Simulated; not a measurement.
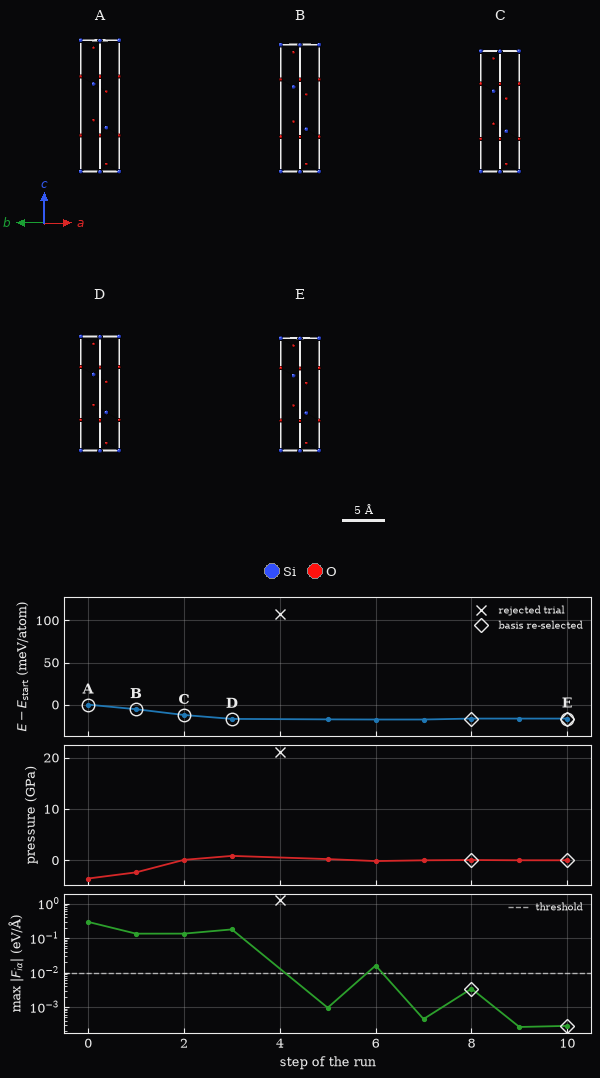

Frames of a relaxation of solid SiO$_{2}$ (built on the PbI2-166 type type), marked on the history of the run. The picture is a ball-and-stick view of the conventional cell (3 times the calculation's cell), seen from a free direction. Lengths and directions refer to the drawn axes.

All numbers below come from an electronic-structure code, DFT, r2SCAN+rVV10, plane waves, PAW.

Input file:
```yaml
crystal:
  lattice:
    - [1.3394681843, 0.773342315, 5.2737804542]
    - [-1.3394681843, 0.773342315, 5.2737804542]
    - [0.0, -1.5466846354, 5.2737804534]
  atoms:
    - { symbol: Si, position: [0.0, 0.0, 0.0] }
    - { symbol: O, position: [0.7243146473, 0.7243146473, 0.7243146473] }
    - { symbol: O, position: [0.2756853527, 0.2756853527, 0.2756853527] }
kpoints:
  mp_grid: { grid: [10, 10, 10] }
hamiltonian:
  xc: r2scan
  dispersion: rvv10
scf:
  occupations: { method: fermi_dirac, width: 0.03 }
relax:
  f_tol: 0.01
  cell: {}
  max_steps: 120
```

Run as
```bash
dft run input.yaml --threads 2 --pin off --max-ram 2211MiB --backend cpu --events-out ev --progress --plain --runs-dir out
```

Question: What happens along the run?

Answer: The largest moves relative to the cell, 0.12 Å, are those of O2 and O3. O2 goes along +c. Si stays in place. The drawn cell changes as follows: a = b 2.679 → 2.671 Å (−0.3 %), c 15.821 → 13.540 Å (−14.4 %); the volume changes by −14.9 %. Among the contacts that change: Si1–O2 1.796 → 1.787 Å. The space group stays R-3m (No. 166). After 7 accepted moves (10 points after the start) the energy has fallen by 16.5 meV per atom. Largest force component: 0.29 eV/Å at the start, 0.00028 eV/Å at the end. Pressure: −3.56 GPa at the start and 0.00 GPa at the end. The line search rejected the trial step at point 4 of the run, counted from 0. At 2 points the geometry stayed and the basis and grid were re-selected for the new cell (energy shift of 1.1 meV per atom at most each time). The run took 45 s on 2 threads of Arm Neoverse V2, with other jobs on the host, peak memory 0.48 GiB. Energy changes below include the shifts from bases selected anew. From step 0 to 1: O atoms move most (0.03 Å), volume −3.6 %, energy −5.4 meV per atom. From step 1 to 2: O atoms move most (0.04 Å), volume −5.5 %, energy −6.9 meV per atom. From step 2 to 3: O atoms move most (0.04 Å), volume −5.3 %, energy −4.7 meV per atom. From step 3 to 10: O atoms move most (0.02 Å), volume −1.4 %, energy +0.4 meV per atom.

```json
{"step": "0", "E − E(0), meV/atom": "0.00", "largest force component, eV/Å": "0.2931", "pressure, GPa": "-3.56", "volume, Å³/atom": "10.926", "note": ""}
{"step": "1", "E − E(0), meV/atom": "-5.41", "largest force component, eV/Å": "0.1337", "pressure, GPa": "-2.35", "volume, Å³/atom": "10.531", "note": ""}
{"step": "2", "E − E(0), meV/atom": "-12.28", "largest force component, eV/Å": "0.1341", "pressure, GPa": "0.08", "volume, Å³/atom": "9.956", "note": ""}
{"step": "3", "E − E(0), meV/atom": "-16.94", "largest force component, eV/Å": "0.1776", "pressure, GPa": "0.85", "volume, Å³/atom": "9.431", "note": ""}
{"step": "4", "E − E(0), meV/atom": "108.01", "largest force component, eV/Å": "1.2653", "pressure, GPa": "21.19", "volume, Å³/atom": "8.320", "note": "rejected"}
{"step": "5", "E − E(0), meV/atom": "-17.48", "largest force component, eV/Å": "0.0010", "pressure, GPa": "0.23", "volume, Å³/atom": "9.183", "note": ""}
{"step": "6", "E − E(0), meV/atom": "-17.64", "largest force component, eV/Å": "0.0159", "pressure, GPa": "-0.15", "volume, Å³/atom": "9.295", "note": ""}
{"step": "7", "E − E(0), meV/atom": "-17.65", "largest force component, eV/Å": "0.0004", "pressure, GPa": "-0.01", "volume, Å³/atom": "9.295", "note": ""}
{"step": "8", "E − E(0), meV/atom": "-16.54", "largest force component, eV/Å": "0.0034", "pressure, GPa": "0.05", "volume, Å³/atom": "9.295", "note": "same geometry, new basis"}
{"step": "9", "E − E(0), meV/atom": "-16.54", "largest force component, eV/Å": "0.0003", "pressure, GPa": "0.00", "volume, Å³/atom": "9.297", "note": ""}
{"step": "10", "E − E(0), meV/atom": "-16.54", "largest force component, eV/Å": "0.0003", "pressure, GPa": "0.00", "volume, Å³/atom": "9.297", "note": "same geometry, new basis"}
```
